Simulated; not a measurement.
System: Ca₃SnO.

How it was computed, with an electronic-structure code: relaxed lattice of one prototype by several density functionals, zero stress, symmetry kept, spin-unpolarised plane waves.

```json
{"setting": "prototype", "value": "antiperovskite"}
{"setting": "atoms in cell", "value": "5"}
{"setting": "periodic directions", "value": "3"}
```

Describe the result: the volume per atom by functional. The cases: r2SCAN; PBE; PBEsol; LDA.

The least value, 20.835 Å³, is that of LDA, and the largest, 22.713 Å³, that of PBE.

```
functional  volume per atom (Å³)  lattice constant a (Å)
    r2SCAN                22.361                   4.817
       PBE                22.713                   4.843
    PBEsol                21.780                   4.775
       LDA                20.835                   4.705
```

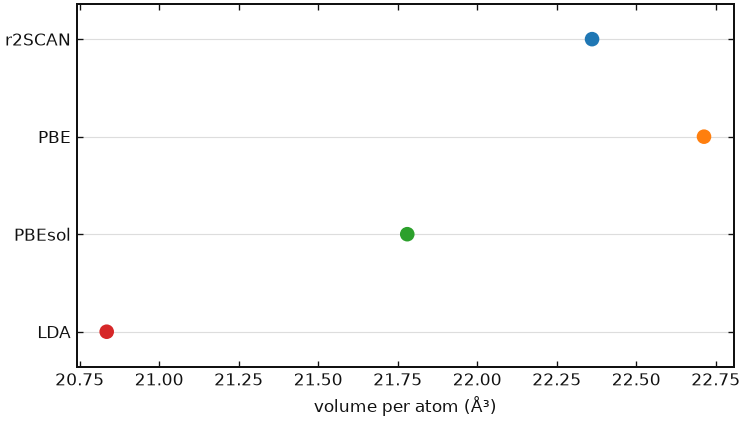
